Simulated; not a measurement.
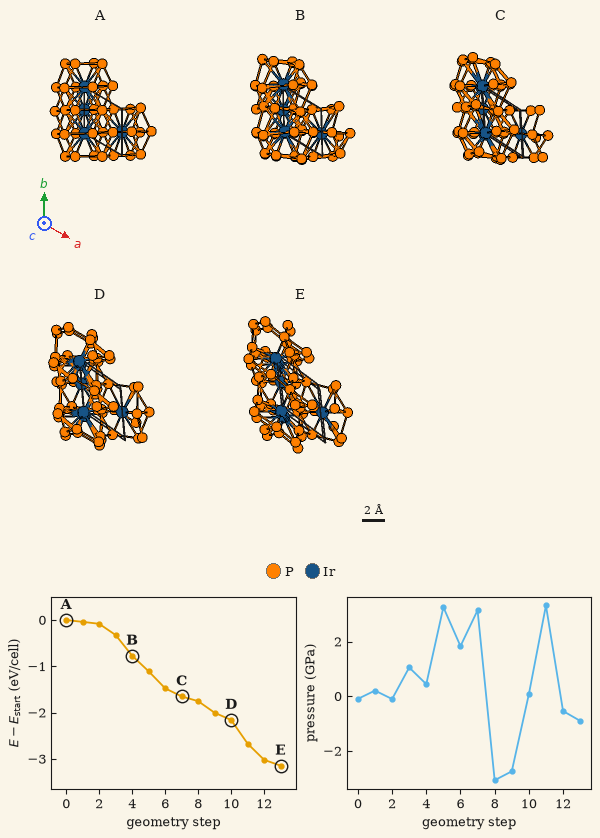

Frames of a relaxation of crystalline P3Ir (built on the BiF3 (D0_3)_225 type) (coarse preliminary run), marked on the history of the run. A ball-and-stick model of the cell of the calculation, reduced to other axes, seen along the c axis. Lengths and directions refer to the drawn axes.

All numbers below come from an electronic-structure code, DFT PBE, scalar-relativistic, plane waves, PAW. Settings: plane-wave cutoff 420 eV; k-point mesh 6 × 6 × 6; occupations gaussian; smearing width 0.1 eV; no spin polarisation; cell and atoms relaxed; force threshold 0.015 eV/Å; at most 120 steps.

### Describe the path.

The run was cut off at its time limit before it had confirmed the relaxation, so the last structure need not be the relaxed one. After 13 geometry steps the energy has fallen by 3.145 eV per cell of the calculation. The largest force component goes from 0.38 to 0.47 eV/Å. Pressure: −0.10 GPa at the start and −0.90 GPa at the end. The largest move relative to the cell is that of a P atom, 1.16 Å roughly along [−2 −3 −1]. By element the largest moves are P 1.16 Å, Ir 0.59 Å. Cell: a 4.231 → 4.989 Å (+17.9 %), b 4.325 → 4.946 Å (+14.4 %), c 7.421 → 7.426 Å (+0.1 %), α 90.4° → 82.0°, β 105.5° → 110.3°, γ 119.0° → 131.8°. Volume +12.6 %. Near-neighbour distances that change, for instance: P–P 2.653 → 4.426 Å, Ir–P 2.618 → 4.142 Å, P–P 2.635 → 4.095 Å, Ir–P 3.245 → 4.555 Å. Among the angles between lasting bonds that change: P–P–Ir 177.4° → 118.2°, P–P–Ir 56.6° → 115.0°, P–P–P 113.1° → 164.5°. The space group stays P1 (No. 1). From step 0 to 4: a P atom moves most (0.43 Å), volume +1.9 %, energy −0.771 eV per cell of the calculation. From step 4 to 7: a P atom moves most (0.59 Å), volume +2.7 %, energy −0.879 eV per cell of the calculation. From step 7 to 10: a P atom moves most (0.59 Å), volume +8.9 %, energy −0.508 eV per cell of the calculation. From step 10 to 13: a P atom moves most (0.55 Å), volume −1.2 %, energy −0.988 eV per cell of the calculation.

The PBE cell relaxation behind this (8 atoms in its input) was stopped at its time limit after 13 min of wall time on one thread of Intel Xeon Platinum 8259CL (Skylake/Cascade Lake), with a peak memory of 0.68 GiB. Command: `dft run input.yaml --threads 1 --pin off --max-ram 2560MiB --backend cpu --events-out ev --progress --plain --runs-dir out`. The host was shared, and the program was a development build.
